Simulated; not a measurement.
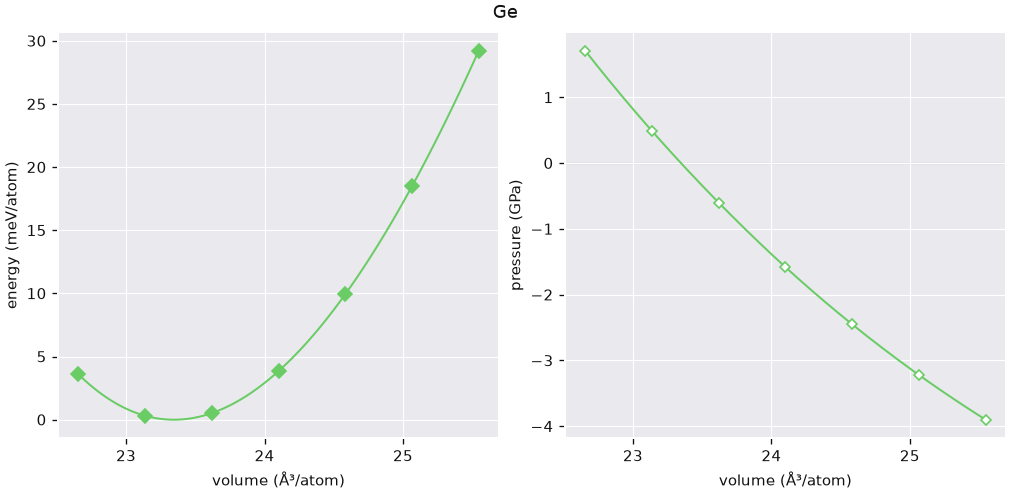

Plotted: energy and pressure against volume for Ge, space group P-3m1 (No. 164).

Cell as given: a = 4.090 Å, b = 4.090 Å, c = 3.327 Å, α = 90.00°, β = 90.00°, γ = 120.00°; 2 atoms.

Method: plane-wave DFT, no spin polarisation; energies at scaled volumes of the given cell, shape and fractions fixed, counted from the fit's minimum, third-order Birch-Murnaghan fit. Level: PBE.

- k mesh: 8×8×8
- occupations: Fermi–Dirac
- smearing width: 0.05 eV
- potentials: built-in PAW
- wave cutoff: 420 eV
- density cutoff: 1680 eV

> Give the fitted equation-of-state parameters.

A third-order Birch–Murnaghan fit gives V0 = 23.34 Å³/atom, B0 = 53.5 GPa and B′ = 4.7.

> How does the pressure vary with volume?

It falls from 1.71 GPa at volume 22.65 Å³/atom to −3.90 GPa at 25.55 Å³/atom, and changes sign near 23.35 Å³/atom.

Caveats: the atomic fractions, and in a volume scan the shape, are frozen while scaling, which makes layered, chain and framework solids too stiff.

The computed values:

| volume (Å³/atom) | energy (meV/atom) | pressure (GPa) |
| --- | --- | --- |
| 22.65 | 3.60 | 1.71 |
| 23.14 | 0.32 | 0.49 |
| 23.62 | 0.52 | −0.60 |
| 24.10 | 3.84 | −1.58 |
| 24.58 | 9.94 | −2.45 |
| 25.06 | 18.49 | −3.22 |
| 25.55 | 29.22 | −3.90 |

Time and hardware: a run of the PBE equation of state behind this (2 atoms in its input) took 13 s (wall time) on one thread of Intel Xeon at 2.3 GHz. The host was shared, so the time is rough. The program was a development build.
